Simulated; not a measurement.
Given this structure, coordinates from a relaxation with DFT r2SCAN, scalar-relativistic, plane waves, PAW, written in its standard cell:

```
CELL_PARAMETERS angstrom
3.90992 0.00000 0.00000
-1.95496 3.38609 0.00000
0.00000 0.00000 6.14298
ATOMIC_POSITIONS crystal
Th 0.33333 0.66667 0.24925
Th 0.66667 0.33333 0.75075
N 0.00000 0.00000 0.00000
N 0.33333 0.66667 0.64155
N 0.66667 0.33333 0.35845
```

Question: Predict the [001] zone-axis pattern (200 kV, kinematic, B = 0.8 Å²).

Answer: The spots form a hexagonal net with both shortest vectors at d = 3.39 Å, 60.0° apart. They are 1 -1 0 and 1 0 0. The pattern has symmetry 6mm. No reflection of this zone is absent.

Strongest reflections with d > 1.04 Å, one of each family (|F|² from tabulated Gaussian fits of the electron scattering factors, times a small damping for the curvature of the Ewald sphere):

| hkl | d (Å) | I (strongest = 100) |
| --- | --- | --- |
| 2 -1 0 | 1.955 | 100 |
| 1 0 0 | 3.386 | 44 |
| 3 0 0 | 1.129 | 24 |
| 2 0 0 | 1.693 | 12 |
| 3 -1 0 | 1.280 | 6 |

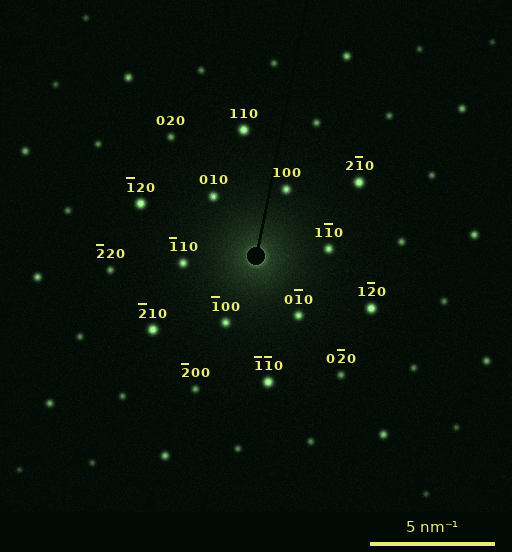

Calculated pattern, seen from the source side with [001] pointing towards the source.

Cost: the r2SCAN elastic-constant run behind this (5 atoms in its input) took 3.9 min (wall time) on 8 threads (processor not recorded). The program was a development build.
